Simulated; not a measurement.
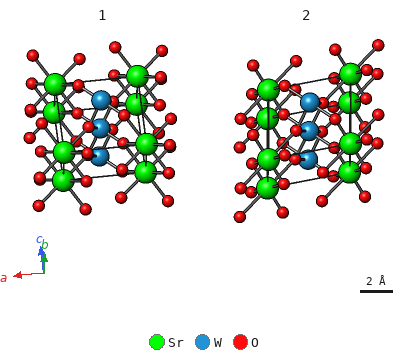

Two geometries of a crystal of SrWO$_{4}$ (built on the CuTeO4-65 type type), drawn at one scale. One is the start of a relaxation, the other its converged end. A ball-and-stick model of the cell of the calculation, seen from a free direction.

Computed with an electronic-structure code, DFT, PBEsol, plane waves, PAW. Set-up: plane-wave cutoff 420 eV; k-point mesh 4 × 6 × 4; occupations fermi dirac; smearing width 0.03 eV; no spin polarisation; cell and atoms relaxed; force threshold 0.01 eV/Å; at most 120 steps.

Which one is relaxed?

Answer. Structure 1 is the relaxed one. The largest moves relative to the cell, 0.43 Å, are those of O atoms. Sr and W stay in place. The volume changes by −2.6 %, with a 5.359 → 5.263 Å (−1.8 %), b 3.169 → 3.107 Å (−2.0 %), c 5.360 → 5.264 Å (−1.8 %), β 103.9° → 91.4°. Some distances before and after: O–Sr 2.026 → 2.402 Å, O–Sr 2.850 → 2.514 Å, O–W 2.040 → 1.844 Å, O–W 2.095 → 1.995 Å. Among the angles between lasting bonds that change: O–Sr–O 102.9° → 80.6°, O–Sr–O 77.1° → 99.4°, Sr–O–Sr 102.9° → 80.6°. Within 0.06 Å the space group is Cmmm at the start and Cmmm at the end; at a tighter tolerance it can be lower. Over 10 accepted moves (13 points after the start) the energy falls by 756 meV per atom. The largest force component goes from 8 to under 0.0001 eV/Å. Pressure: 3.49 GPa at the start and 0.00 GPa at the end. At 3 points the geometry stayed and the basis and grid were re-selected for the new cell (energy shift of 7.6 meV per atom at most each time). The run took 19 s on 2 threads of AMD EPYC 9R45 96-Core Processor (Zen 5), on a shared host, peak memory 0.47 GiB.
